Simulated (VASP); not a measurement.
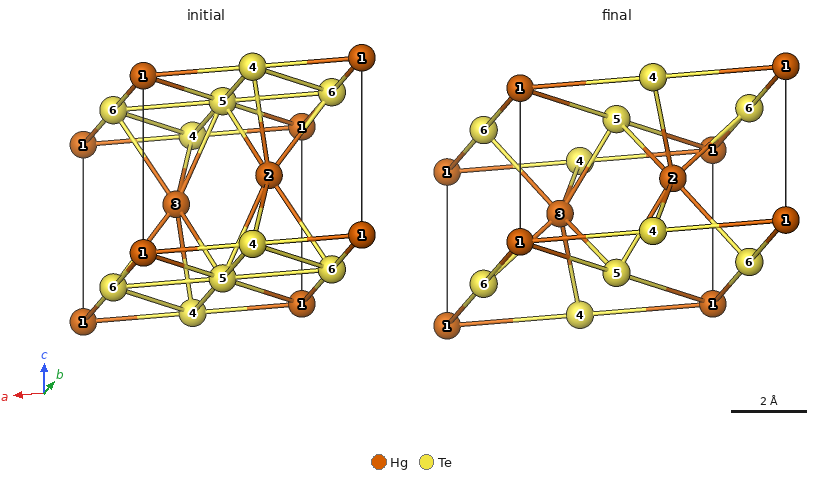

The structure of a crystal of HgTe (a generated structure, set up in P6/mmm) before (left) and after (right) a relaxation, at one scale.

A ball-and-stick model of the cell of the calculation, seen from a free direction.

The run lets cell and atoms move.

Level of theory: Kohn-Sham DFT of a periodic cell, PBE, VASP PAW PBE potentials, recommended in VASP 6.6.1.

Input
```
PREC = Accurate ; ENCUT = 600
EDIFF = 1E-6 ; ISMEAR = 0
SIGMA = 0.1 ; LREAL = False
LASPH = True ; NELM = 100
ALGO = Fast ; ISIF = 3
LWAVE = False ; LCHARG = False
GGA = PE ; IBRION = 2
NSW = 90 ; EDIFFG = -0.04
```

Run as
```bash
cat potpaw_PBE.64/Hg/POTCAR potpaw_PBE.64/Te/POTCAR > POTCAR
mpirun -np 1 vasp_std > vasp.out
```

Q: What changed between the two?

A: No atom moves by more than 0.005 Å relative to the cell. The drawn cell changes as follows: a = b 6.075 → 7.388 Å (+21.6 %), c 5.028 → 4.363 Å (−13.2 %); the volume changes by +28.4 %. Among the contacts that change: Te4–Te5 3.037 → 3.694 Å, Hg1–Te4 3.037 → 3.694 Å, Hg2–Te4 3.065 → 3.051 Å. Bond angles that change, for instance: Hg2–Te6–Hg2 110.2° → 91.3°, Hg2–Te6–Hg3 69.8° → 88.7°, Te4–Hg2–Te4 110.2° → 91.3°. The space group stays P6/mmm (No. 191). The energy falls by 2.493 eV per cell of the calculation in 15 geometry steps. All forces vanish by symmetry, so only the cell relaxes. The pressure goes from 16.50 to −0.05 GPa. The volume changes by over a tenth within one run on a fixed set of plane waves, so the end point should be relaxed again from the new cell.

The PBE cell relaxation behind this (6 atoms in its input) needed 9 min of wall time on one MPI rank of Intel Xeon Platinum 8488C (Sapphire Rapids). The host was shared with other jobs, which can slow a run.
